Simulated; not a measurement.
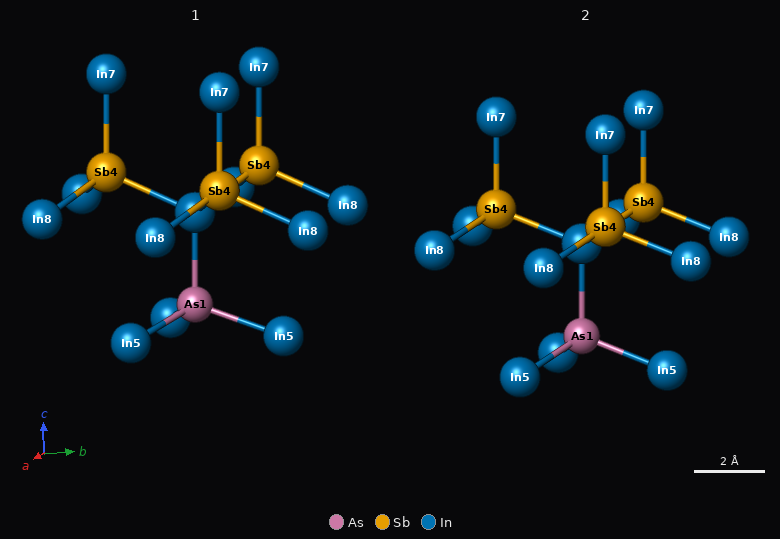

Two geometries of a crystal of In₂SbAs (a generated structure, set up in R3m), drawn at one scale. One is the start of a relaxation, the other its converged end. Style: ball-and-stick. Shown: the atoms within 5.0 Å of the atom that moves most (axes of the conventional cell (3 times the calculation's cell)), slightly off an axis. Lengths and directions refer to the drawn axes.

Computed with DFT, PBE, plane waves, PAW. (plane-wave cutoff 420 eV; k-point mesh 6 × 6 × 6; occupations fermi dirac; smearing width 0.02 eV; no spin polarisation; cell and atoms relaxed; force threshold 0.005 eV/Å)

Which one is relaxed?

Answer. Structure 1 is the relaxed one. The energy falls by 88.0 meV per atom in 5 accepted moves (6 points after the start). Largest force component: 1.2 eV/Å at the start, 0.0013 eV/Å at the end. Pressure: 6.33 GPa at the start and −0.01 GPa at the end. The SCF was repeated once at an unchanged geometry on a basis and grid sized afresh for the cell, which shifted the energy by 0.6 meV per atom at most. The largest moves relative to the cell, 0.21 Å, are those of In6 and In8. In8 goes along −c. By element the largest moves are In 0.21 Å, Sb 0.11 Å, As 0.11 Å. Cell: a = b 4.376 → 4.539 Å (+3.7 %), c 42.878 → 44.424 Å (+3.6 %). Volume +11.5 %. Among the contacts that change: Sb4–In7 2.680 → 2.855 Å, Sb4–In8 2.680 → 2.824 Å, As1–In5 2.680 → 2.743 Å, As1–In8 2.680 → 2.674 Å. Among the angles between lasting bonds that change: In8–Sb4–In8 109.5° → 107.0°, Sb4–In8–Sb4 109.5° → 107.0°, As1–In8–Sb4 109.5° → 111.8°. The space group stays R3m (No. 160).

The PBE relaxation behind this (8 atoms in its input) took 1.8 min of wall time on 2 threads of AMD EPYC 7R13 (Zen 3), with a peak memory of 0.95 GiB. Launch command: `dft run input.yaml --threads 2 --pin off --max-ram 29491MiB --backend cpu --events-out ev --progress --plain --runs-dir out`. The host was shared, so the time is rough. The program was a development build.
